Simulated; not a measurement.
Geometry relaxation, with input and output: AlN (part 2 of 2)

AlN (Ibam, 12 atoms in the cell); DFT PBE, scalar-relativistic, plane waves, PAW, no spin polarisation; cutoff 420 eV, 6×6×6 k-mesh, Gaussian smearing of 0.02 eV. The structure was made by a generator, so it may or may not be a known phase.

Geometry of the input (Å; fractional positions):
```
-2.9018  3.9989  2.8060
2.9018  -3.9989  2.8060
2.9018  3.9989  -2.8060
Al 0.3513  0.4105  0.7618
Al 0.1487  0.9105  0.0592
Al 0.8513  0.0895  0.9408
Al 0.6487  0.5895  0.2382
Al 0.7500  0.2500  0.5000
Al 0.2500  0.7500  0.5000
N  0.3441  0.0880  0.4321
N  0.1559  0.5880  0.7439
N  0.2500  0.2500  0.0000
N  0.7500  0.7500  0.0000
N  0.8441  0.4120  0.2561
N  0.6559  0.9120  0.5679
```

```
basis re-selected at this cell: Δ(F+E_penalty+E_count) = +1.686e-5 eV, ΔP = -0.000 GPa vs the last step (what re-selecting the basis moved, of the pressure what is left beyond the Pulay correction that the steps carried, after the strain that the cell walked since its last selection, with what the two solves' SCF thresholds leave and, on support functions, any second-order correction that the steps lacked; it is no measure of the basis error at this ecutwfc). This SCF's stress stands 1.76e-2 GPa from its target on what of the cell is left free (relax.cell.stress_tol is 5.00e-2 GPa) and its largest allowed force component is 4.40e-3 eV/Å (relax.f_tol is 1.00e-2 eV/Å): within both
SCF converged after 4 iterations
Free energy (F): -5543.137907 eV
Harris-Foulkes:  -5543.137907 eV  (|F-HF|=1.47e-10)
Internal energy: -5543.137907 eV  (E = F + TS)
E sigma→0 (E₀):  -5543.137907 eV
Fermi energy:    8.812181 eV
--- Per-component energies (eV) ---
  E_band       = 75.092125
  E_kinetic    = 952.216575
  E_local      = -1409.603531  (includes V_loc(G=0)·N_el)
  E_nonlocal   = 330.839467
  E_hartree    = 492.897117
  E_xc         = -609.500987
  E_vxc        = -645.871840  (∫ρ·V_xc dr)
  E_paw        = -3569.620891  (= ΣΔE_a)
  E_vpaw       = -138.283376  (= ΣTr[D̂ρ^β])
  E_aug_tail   = 0.000585  (compensation charges beyond the density's cutoff)
  E_ewald      = -1730.366242
  E_smearing   = -0.000000  (= −TS)
  E_closure    = 0.000000  (closes the sum)
  Σ components = -5543.137907   (vs F -5543.137907, Δ=0.00e0)
--- Forces (eV/Å), atoms counted from 1 ---
  atom   1  Al     0.00440236    -0.00098126     0.00000000
  atom   2  Al     0.00440236     0.00098126    -0.00000000
  atom   3  Al    -0.00440236    -0.00098126     0.00000000
  atom   4  Al    -0.00440236     0.00098126     0.00000000
  atom   5  Al     0.00000000     0.00000000     0.00000000
  atom   6  Al     0.00000000     0.00000000     0.00000000
  atom   7  N     -0.00360017    -0.00054086     0.00000000
  atom   8  N     -0.00360017     0.00054086     0.00000000
  atom   9  N      0.00000000     0.00000000     0.00000000
  atom  10  N     -0.00000000     0.00000000     0.00000000
  atom  11  N      0.00360017    -0.00054086     0.00000000
  atom  12  N      0.00360017     0.00054086     0.00000000
  max |Σ_I F_I| component: 2.17e-19 eV/Å
--- Stress (GPa, compression-positive) ---
       -0.011465       0.000000       0.000000
        0.000000       0.007083       0.000000
        0.000000       0.000000      -0.017638
  P = ⅓ Tr σ = -0.0073 GPa (-0.073 kbar)
--- Band table (eV; the first three rows and the last of 46) ---
  k-point 0: bands = ["-8.3609", "-6.2823", "-6.0963", "-5.9124", "-5.7816", "-5.6505", "0.6476", "1.5611", "2.0759", "2.1768", "2.1931", "2.4474", "2.4943", "4.0348", "4.2832", "4.6095", "5.0553", "5.5537", "5.8065", "6.1214", "6.4435", "6.5688", "6.8025", "7.4716", "10.1528", "12.5854", "13.4795", "13.5136", "13.9169", "13.9199", "14.3801", "15.3890", "15.7447", "16.1127", "16.1477", "16.3243"]
  k-point 1: bands = ["-8.2515", "-6.4816", "-6.1663", "-5.9479", "-5.6608", "-5.6557", "0.6268", "1.4283", "1.9259", "1.9663", "2.5656", "2.5879", "3.0805", "4.1840", "4.4352", "4.6628", "4.7192", "5.3118", "5.8986", "5.9186", "6.3109", "6.5778", "6.7473", "7.3036", "10.7527", "12.5023", "13.2265", "13.3954", "13.6488", "14.2244", "14.3710", "15.1981", "15.2104", "15.7316", "16.2314", "16.7766"]
  k-point 2: bands = ["-7.9377", "-6.9339", "-6.2521", "-6.0354", "-5.6659", "-5.4925", "0.6635", "1.1522", "1.6508", "2.3159", "2.9995", "3.2093", "3.5116", "3.9007", "4.3603", "4.7304", "4.7461", "5.3590", "5.4432", "6.0381", "6.2189", "6.5174", "6.6144", "6.9035", "11.8230", "12.5520", "12.5804", "12.9061", "13.1586", "14.2547", "14.6085", "14.7822", "14.9712", "15.5524", "15.6962", "16.7542"]
  k-point 45: bands = ["-7.3568", "-6.8874", "-6.7214", "-6.5009", "-5.7157", "-5.4731", "1.1906", "1.4025", "1.8496", "2.6357", "2.6696", "3.4325", "3.5852", "3.7437", "4.2529", "4.5804", "4.9036", "5.0908", "5.6402", "5.8889", "6.0332", "6.2942", "6.5609", "7.2132", "12.1795", "12.1941", "12.7499", "13.0240", "13.0260", "13.7753", "14.3530", "14.4079", "14.9753", "15.1956", "15.5157", "15.5480"]
--- Relaxed structure (4 steps of the walk, 4 accepted, 2 SCFs on fresh bases) ---
  F+E_penalty+E_count = -5543.13790679 eV   max|allowed force component| = 4.402e-3 eV/Å   (the final SCF, on the basis selected at the relaxed cell)
  cell:  # Å, volume = 130.3296 Å³
    - [-2.8997808257588904, 4.000712797158964, 2.808540405766635]
    - [2.8997808257588904, -4.000712797158964, 2.808540405766635]
    - [2.8997808257588904, 4.000712797158964, -2.808540405766635]
  atoms:
    - { symbol: Al, position: [0.35128899437906086, 0.41017706490846734, 0.7614660592875282] }
    - { symbol: Al, position: [0.1487110056209393, 0.9101770649084675, 0.05888807052940653] }
    - { symbol: Al, position: [0.8512889943790607, 0.08982293509153258, 0.9411119294705934] }
    - { symbol: Al, position: [0.6487110056209391, 0.5898229350915327, 0.2385339407124718] }
    - { symbol: Al, position: [0.75, 0.24999999999999997, 0.49999999999999994] }
    - { symbol: Al, position: [0.24999999999999997, 0.7500000000000001, 0.5000000000000001] }
    - { symbol: N, position: [0.34400894885025396, 0.08752416340612089, 0.43153311225637486] }
    - { symbol: N, position: [0.155991051149746, 0.587524163406121, 0.743515214555867] }
    - { symbol: N, position: [0.25, 0.25, 1.7703514263749727e-21] }
    - { symbol: N, position: [0.75, 0.75, 1.7703514263749392e-21] }
    - { symbol: N, position: [0.844008948850254, 0.4124758365938791, 0.256484785444133] }
    - { symbol: N, position: [0.655991051149746, 0.9124758365938791, 0.5684668877436251] }
```

### Trajectory as extended XYZ (Å, eV, eV/Å), 6 frames, from step=1 to step=6
```
12
Lattice="-2.9018 3.9989 2.8060 2.9018 -3.9989 2.8060 2.9018 3.9989 -2.8060" Properties=species:S:1:pos:R:3:forces:R:3 step=1 energy=-5543.13766 pressure_GPa=0.16
Al    2.3826    2.8097    0.0000   -0.0180  -0.0224   0.0000
Al    2.3826   -2.8097    2.8060   -0.0180   0.0224   0.0000
Al    0.5192    6.8086    0.0000    0.0180  -0.0224   0.0000
Al    0.5192    1.1893    2.8060    0.0180   0.0224   0.0000
Al    0.0000    3.9989    1.4030    0.0000   0.0000   0.0000
Al    2.9018    0.0000    1.4030    0.0000   0.0000   0.0000
N     0.5105    2.7520    0.0000   -0.0024  -0.0194   0.0000
N     3.4123    1.2469    0.0000   -0.0024   0.0194   0.0000
N     0.0000    0.0000    1.4030    0.0000   0.0000   0.0000
N     0.0000    0.0000    4.2090    0.0000   0.0000   0.0000
N    -0.5105    2.7520    2.8060    0.0024  -0.0194   0.0000
N     2.3913    1.2469    2.8060    0.0024   0.0194   0.0000
12
Lattice="-2.9017 3.9988 2.8072 2.9017 -3.9988 2.8072 2.9017 3.9988 -2.8072" Properties=species:S:1:pos:R:3:forces:R:3 step=2 energy=-5543.13767 pressure_GPa=0.08
Al    2.3815    2.8097    0.0000   -0.0106  -0.0182   0.0000
Al    2.3815   -2.8097    2.8072   -0.0106   0.0182   0.0000
Al    0.5202    6.8085    0.0000    0.0106  -0.0182   0.0000
Al    0.5202    1.1891    2.8072    0.0106   0.0182   0.0000
Al    0.0000    3.9988    1.4036    0.0000   0.0000   0.0000
Al    2.9017    0.0000    1.4036    0.0000   0.0000   0.0000
N     0.5095    2.7516    0.0000    0.0007  -0.0128   0.0000
N     3.4112    1.2472    0.0000    0.0007   0.0128   0.0000
N     0.0000    0.0000    1.4036    0.0000   0.0000   0.0000
N     0.0000    0.0000    4.2108    0.0000   0.0000   0.0000
N    -0.5095    2.7516    2.8072   -0.0007  -0.0128   0.0000
N     2.3922    1.2472    2.8072   -0.0007   0.0128   0.0000
12
Lattice="-2.9008 4.0004 2.8081 2.9008 -4.0004 2.8081 2.9008 4.0004 -2.8081" Properties=species:S:1:pos:R:3:forces:R:3 step=3 energy=-5543.13762 pressure_GPa=-0.02
Al    2.3796    2.8106    0.0000    0.0039  -0.0015   0.0000
Al    2.3796   -2.8106    2.8081    0.0039   0.0015   0.0000
Al    0.5212    6.8110    0.0000   -0.0039  -0.0015   0.0000
Al    0.5212    1.1898    2.8081   -0.0039   0.0015   0.0000
Al    0.0000    4.0004    1.4040    0.0000   0.0000   0.0000
Al    2.9008    0.0000    1.4040    0.0000   0.0000   0.0000
N     0.5082    2.7522    0.0000   -0.0034   0.0018   0.0000
N     3.4089    1.2482    0.0000   -0.0034  -0.0018   0.0000
N     0.0000    0.0000    1.4040    0.0000   0.0000   0.0000
N     0.0000    0.0000    4.2121    0.0000   0.0000   0.0000
N    -0.5082    2.7522    2.8081    0.0034   0.0018   0.0000
N     2.3926    1.2482    2.8081    0.0034  -0.0018   0.0000
12
Lattice="-2.9008 4.0004 2.8081 2.9008 -4.0004 2.8081 2.9008 4.0004 -2.8081" Properties=species:S:1:pos:R:3:forces:R:3 step=4 energy=-5543.13788 pressure_GPa=-0.01
Al    2.3796    2.8106    0.0000    0.0039  -0.0015   0.0000
Al    2.3796   -2.8106    2.8081    0.0039   0.0015   0.0000
Al    0.5212    6.8110    0.0000   -0.0039  -0.0015   0.0000
Al    0.5212    1.1898    2.8081   -0.0039   0.0015   0.0000
Al    0.0000    4.0004    1.4040    0.0000   0.0000   0.0000
Al    2.9008    0.0000    1.4040    0.0000   0.0000   0.0000
N     0.5082    2.7522    0.0000   -0.0034   0.0018   0.0000
N     3.4089    1.2482    0.0000   -0.0034  -0.0018   0.0000
N     0.0000    0.0000    1.4040    0.0000   0.0000   0.0000
N     0.0000    0.0000    4.2121    0.0000   0.0000   0.0000
N    -0.5082    2.7522    2.8081    0.0034   0.0018   0.0000
N     2.3926    1.2482    2.8081    0.0034  -0.0018   0.0000
12
Lattice="-2.8998 4.0007 2.8085 2.8998 -4.0007 2.8085 2.8998 4.0007 -2.8085" Properties=species:S:1:pos:R:3:forces:R:3 step=5 energy=-5543.13792 pressure_GPa=-0.01
Al    2.3788    2.8108    0.0000    0.0044  -0.0010   0.0000
Al    2.3788   -2.8108    2.8085    0.0044   0.0010   0.0000
Al    0.5209    6.8115    0.0000   -0.0044  -0.0010   0.0000
Al    0.5209    1.1899    2.8085   -0.0044   0.0010   0.0000
Al    0.0000    4.0007    1.4043    0.0000   0.0000   0.0000
Al    2.8998    0.0000    1.4043    0.0000   0.0000   0.0000
N     0.5076    2.7526    0.0000   -0.0036  -0.0006   0.0000
N     3.4074    1.2482    0.0000   -0.0036   0.0006   0.0000
N     0.0000    0.0000    1.4043    0.0000   0.0000   0.0000
N     0.0000    0.0000    4.2128    0.0000   0.0000   0.0000
N    -0.5076    2.7526    2.8085    0.0036  -0.0006   0.0000
N     2.3922    1.2482    2.8085    0.0036   0.0006   0.0000
12
Lattice="-2.8998 4.0007 2.8085 2.8998 -4.0007 2.8085 2.8998 4.0007 -2.8085" Properties=species:S:1:pos:R:3:forces:R:3 step=6 energy=-5543.13791 pressure_GPa=-0.01
Al    2.3788    2.8108    0.0000    0.0044  -0.0010   0.0000
Al    2.3788   -2.8108    2.8085    0.0044   0.0010   0.0000
Al    0.5209    6.8115    0.0000   -0.0044  -0.0010   0.0000
Al    0.5209    1.1899    2.8085   -0.0044   0.0010   0.0000
Al    0.0000    4.0007    1.4043    0.0000   0.0000   0.0000
Al    2.8998    0.0000    1.4043    0.0000   0.0000   0.0000
N     0.5076    2.7526    0.0000   -0.0036  -0.0005   0.0000
N     3.4074    1.2482    0.0000   -0.0036   0.0005   0.0000
N     0.0000    0.0000    1.4043    0.0000   0.0000   0.0000
N     0.0000    0.0000    4.2128    0.0000   0.0000   0.0000
N    -0.5076    2.7526    2.8085    0.0036  -0.0005   0.0000
N     2.3922    1.2482    2.8085    0.0036   0.0005   0.0000
```

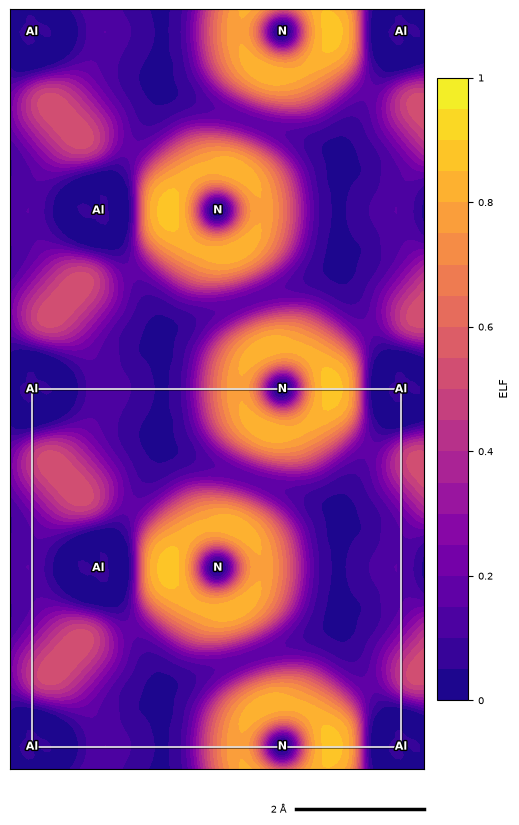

Figure 1. Electron localisation function on the (010) plane of the conventional cell. Atoms in the plane: Al and N. Al–N (1.87 Å): the ELF is about 0.85 at the midpoint. The plotted fields are those of the smooth pseudo-waves, so they aren't physical inside the PAW spheres.

### Results in brief

| quantity | value |
| --- | --- |
| outcome | converged |
| space group (tolerance 0.01 Å) | Ibam (72) |
| electrons treated | 48 |
| free energy | −5543.1379 eV |
| Fermi energy | 8.812 eV |
| gap on the k-point mesh | 2.68 eV |
| pressure | −0.01 GPa |
| final volume | 130.33 Å³ |
| largest force (length of the vector) at the end | 0.005 eV/Å |
| final cell | a = 5.684 Å, b = 5.684 Å, c = 5.684 Å, α = 118.64°, β = 90.52°, γ = 120.77° |
| wall time | 46 s |
| peak memory | 0.54 GiB |

Hardware: one thread of Intel Xeon Platinum 8488C (Sapphire Rapids). The host was shared with other jobs. The program was a development build.
